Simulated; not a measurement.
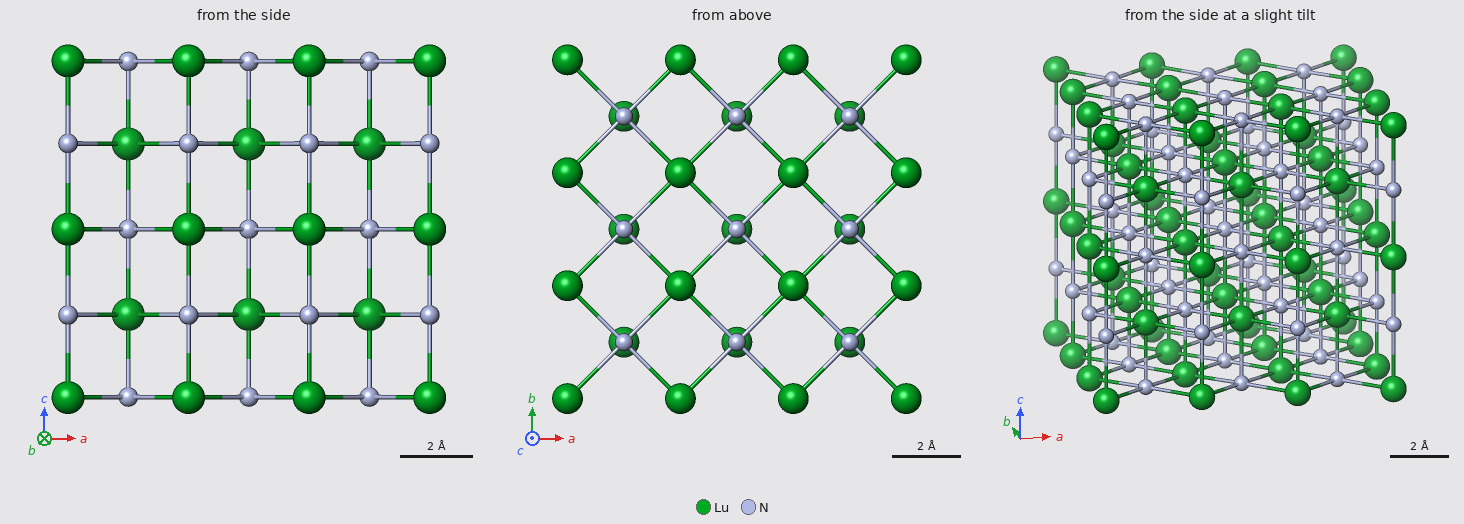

A ball-and-stick picture of a periodic slab, seen from the side, from above and from the side at a slight tilt. The surface normal points up in side views; the vacuum is left out. 3×3 cells are drawn in the plane, with atoms at the edges repeated.

The cell holds 5 Lu, 5 N. The slab was cut from bulk LuN (Fm-3m).

Question: What is exposed at the top and at the bottom?

Answer: The top face ends in Lu and N, the bottom face in Lu and N. The two faces are alike.

Question: How far apart are the outermost atoms along the normal?

Answer: About 9 Å from the lowest to the highest atom.

Question: What is the order of the atomic planes, starting from the top?

Answer: Five planes: LuN / LuN / LuN / LuN / LuN.

Question: What is the orientation of the surface?

Answer: (1 0 0).

The structure was taken from a structure type filled with these elements by a generator (whether the compound takes this form wasn't checked); a slab was cut from it. The atoms were relaxed in a fixed cell with the program, DFT PBE, scalar-relativistic, plane waves, PAW.

Timing: the PBE relaxation behind this (10 atoms in its input) took 79 s of wall time on 4 threads of Arm Neoverse V2, with a peak memory of 1 GiB. The command was `dft run input.yaml --threads 4 --pin off --max-ram 10240MiB --backend cpu --events-out ev --progress --plain --runs-dir out`. The host was shared, and the program was a development build.
